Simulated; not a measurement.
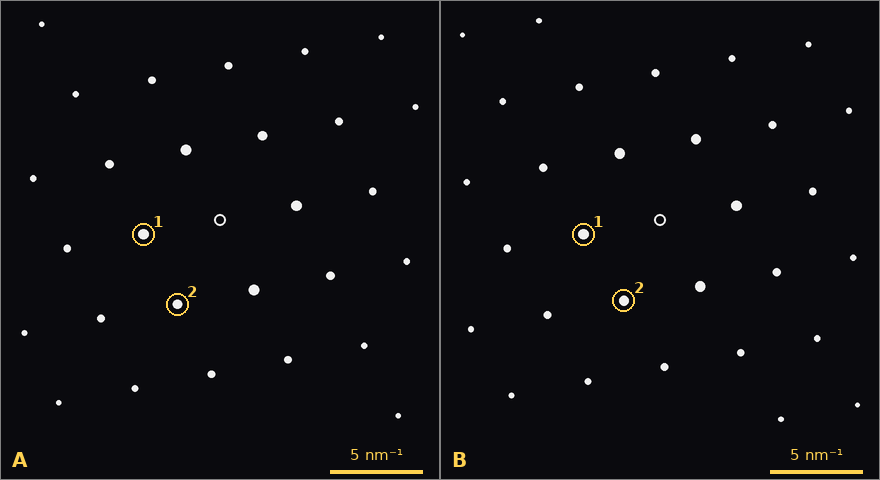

Kinematic electron diffraction patterns (200 kV, B = 0.5 Å², same scale) along [100] of the run's own cell, for the start and the end of one relaxation of PtAu with DFT PBE, scalar-relativistic, plane waves, PAW. k mesh 18×18×14. The start is a generated model structure, and the relaxation ends in the nearest stationary point of its symmetry, not necessarily the ground state. Spot 1 is 0 -1 -1 and spot 2 is 0 0 -2 in both.

Start structure:

```yaml
crystal:
  lattice:
    - [2.94587, 0.00000, 0.00000]
    - [0.00000, 2.94587, 0.00000]
    - [0.00000, 0.00000, 3.86120]
  atoms:
    - { symbol: Pt, position: [0.50000, 0.50000, 0.50000] }
    - { symbol: Au, position: [0.00000, 0.00000, 0.00000] }
```

### Which pattern belongs to the start structure, and which to the relaxed one?

A is the start: its cell gives d(1) = 2.342 Å, d(2) = 1.931 Å and an angle of 52.7°. B is the relaxed structure, with d(1) = 2.343 Å (+0.0 %), d(2) = 2.061 Å (+6.8 %) and 55.4°.

### What did the relaxation do to the structure and the energy?

The volume changed by -0.2 % to 16.71 Å³ an atom; the fractional coordinates hardly changed; the space group stayed P4/mmm (No. 123); the free energy fell by 12 meV an atom. Relaxed cell: a = 2.848 Å, b = 2.848 Å, c = 4.122 Å, α = 90.00°, β = 90.00°, γ = 90.00°.

Time and hardware: the PBE cell relaxation behind this (2 atoms in its input) took 2.7 min on one thread of AMD EPYC 7R43 (Zen 3), with a peak memory of 0.61 GiB. Launch command: `dft run input.yaml --threads 1 --pin off --max-ram 2560MiB --backend cpu --events-out ev --progress --plain --runs-dir out`. The host was shared, and the program was a development build.
